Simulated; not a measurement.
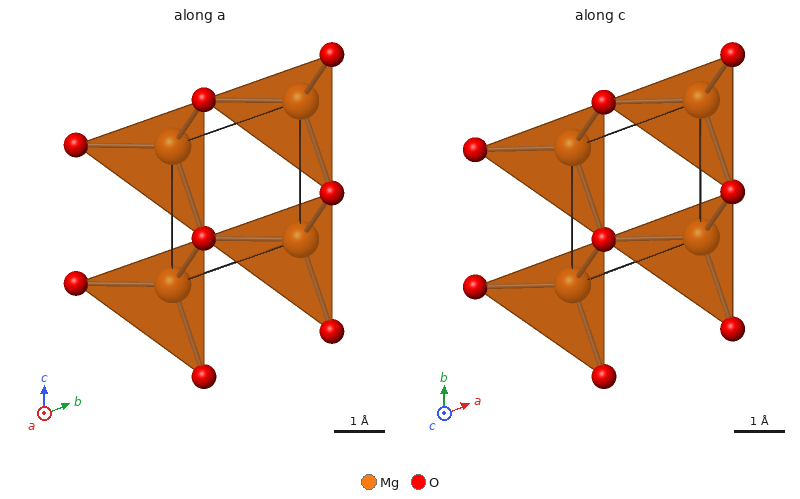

Structure drawing (polyhedral), viewed along the a axis and along the c axis. The lines enclose the simulation cell; boundary atoms appear with their images. A few atoms beyond the faces are included.

The run was set up as follows:
```yaml
crystal:
  lattice:
    - [0.0342300849, 2.2820056627, 2.2820056627]
    - [2.2820056627, 0.0342300849, 2.2820056627]
    - [2.3162357476, 2.3162357476, 0.0]
  atoms:
    - { symbol: Mg, position: [0.0026811211, 0.0026811211, -0.0026811211] }
    - { symbol: O, position: [0.2473188789, 0.2473188789, 0.2526811211] }
kpoints:
  mp_grid: { grid: [6, 6, 6] }
hamiltonian:
  xc: pbe
scf:
  occupations: { method: fixed }
gw:
  n_empty_bands: 99
  ecut_chi: 150
  qp_bands: [v2, c2]
  qp_kpoints: band_edges
  screening: { model: contour_deformation }
```

Method used: G0W0 on PBE, plane waves, PAW. It ran with a kinetic-energy cutoff of 420 eV, the zone sampled with 6×6×6 points, no spin polarisation.

Question: Is it a metal or an insulator at this level of theory?

Answer: An insulator with a GW gap of 5.65 eV on the k-mesh; by the Kohn–Sham levels that the GW step starts from, with a gap of 3.57 eV, direct.

The initial geometry was a structure type filled with these elements by a generator (whether the compound takes this form wasn't checked). Earlier steps of the study may have refined or changed the cell and positions. The program was used for an electronic-structure calculation on it.

Run time: the run behind this (2 atoms in its input) took 2.3 min of wall time on 2 threads (processor not recorded). The program was a development build.
